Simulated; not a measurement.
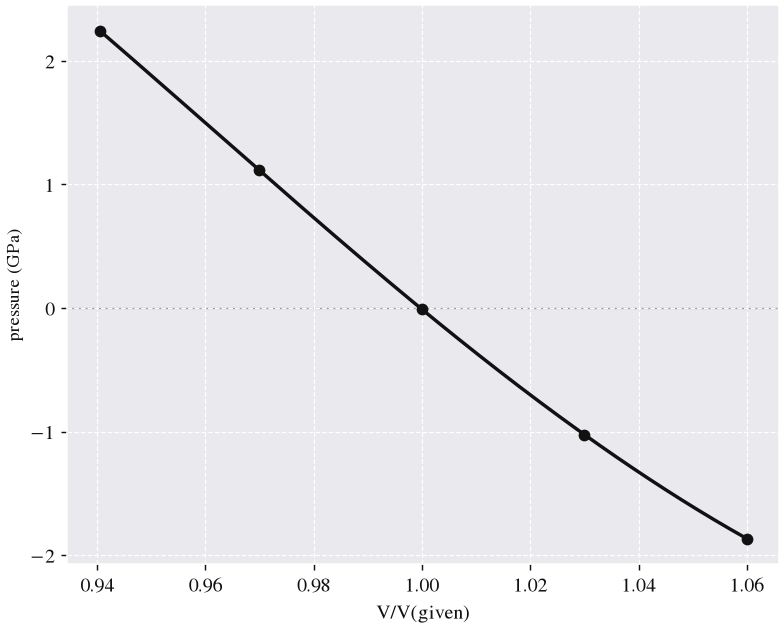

Pressure against V/V(given) for Ti, space group Fd-3m (No. 227).

V(given) is 22.90 Å³/atom.

The pressure falls from 2.245 GPa at V/V(given) 0.941 to −1.866 GPa at 1.060, and changes sign near 1.000. The volume at zero pressure from a fit of the pressures is 22.9 Å³/atom. The bulk modulus from that fit is 34.5 GPa.

Calculation: periodic Kohn-Sham DFT of a crystal at fixed atoms, scaled to the stated factor times the given cell; pressure positive in compression. Level: PBE.

```csv
setting,value
method,frozen-core PAW
relativity,scalar
k mesh,11×11×11
occupations,Fermi–Dirac
smearing width,0.05 eV
wave cutoff,420 eV
PAW set,soft_2
```

Structure:
```
Ti
1.0
     0.00000    2.83953    2.83953
     2.83953    0.00000    2.83953
     2.83953    2.83953    0.00000
Ti
2
Direct
  0.00000 0.00000 0.00000
  0.25000 0.25000 0.25000
```

Cost: 5 timed runs behind this (inputs of 2 atoms) took 2.6 to 26 s of wall time each (median 3 s), on one thread (processor not recorded). The program was a development build.
